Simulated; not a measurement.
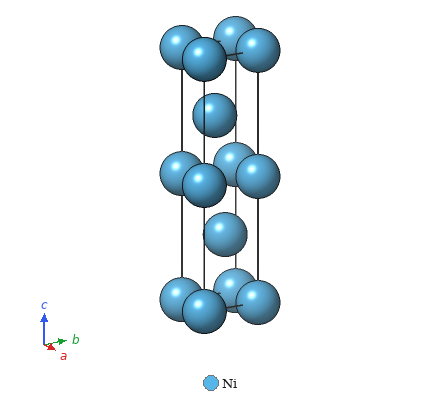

Ni (P6_3/mmc, No. 194): the end point of a relaxation with DFT, revPBE, plane waves (420 eV) with PAW, scalar-relativistic; the starting structure was generated, so it need not be a known form of this composition.

```cif
data_structure
_symmetry_space_group_name_H-M 'P6_3/mmc'
_symmetry_Int_Tables_number 194
_cell_length_a 2.5055
_cell_length_b 2.5055
_cell_length_c 8.2010
_cell_angle_alpha 90.000
_cell_angle_beta 90.000
_cell_angle_gamma 120.000
_cell_volume 44.59
loop_
_atom_site_label
_atom_site_type_symbol
_atom_site_symmetry_multiplicity
_atom_site_Wyckoff_symbol
_atom_site_fract_x
_atom_site_fract_y
_atom_site_fract_z
_atom_site_occupancy
Ni1 Ni 2 a 0.00000 0.00000 0.00000 1
Ni2 Ni 2 c 0.33333 0.66667 0.25000 1
```

What will a projected-potential map along [100] show? Computed as the sum of neutral-atom potentials (tabulated electron scattering factors, B = 0.5 Å²) projected along the beam and smoothed by 0.25 Å; brighter is more positive.

Answer. The columns repeat on a rectangular net of 2.17 × 8.20 Å (plane group p2mg). All columns are alike (Ni). The shortest distance between visible columns is 2.17 Å in projection. Along the beam the structure repeats every 2.51 Å (by the cell; the image doesn't show it).

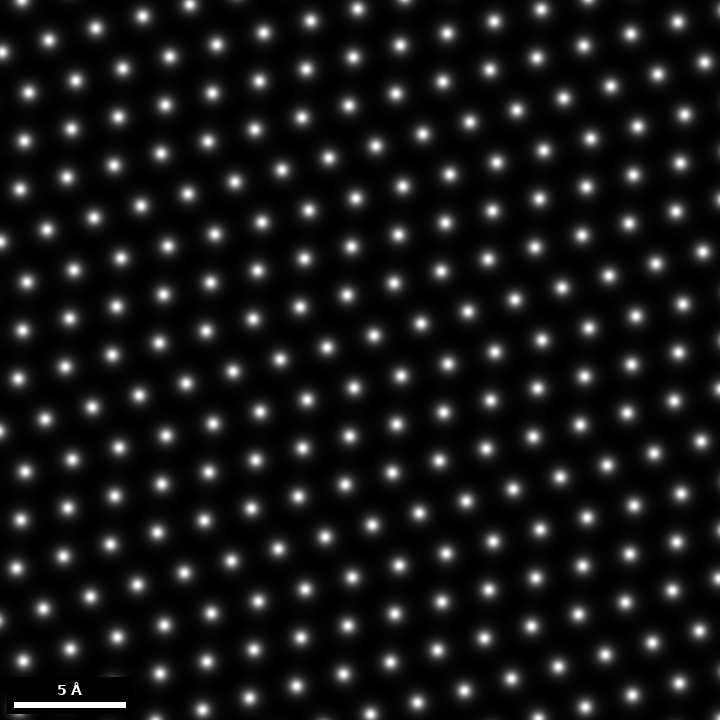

The simulated image.

What mean inner potential do neutral atoms give for this crystal?

Answer. About 28 V (the sum of the forward scattering factors over the cell volume; bonding usually lowers the true value).

The revPBE relaxation behind this (4 atoms in its input) took 55 s of wall time on 2 threads (processor not recorded). The program was a development build.
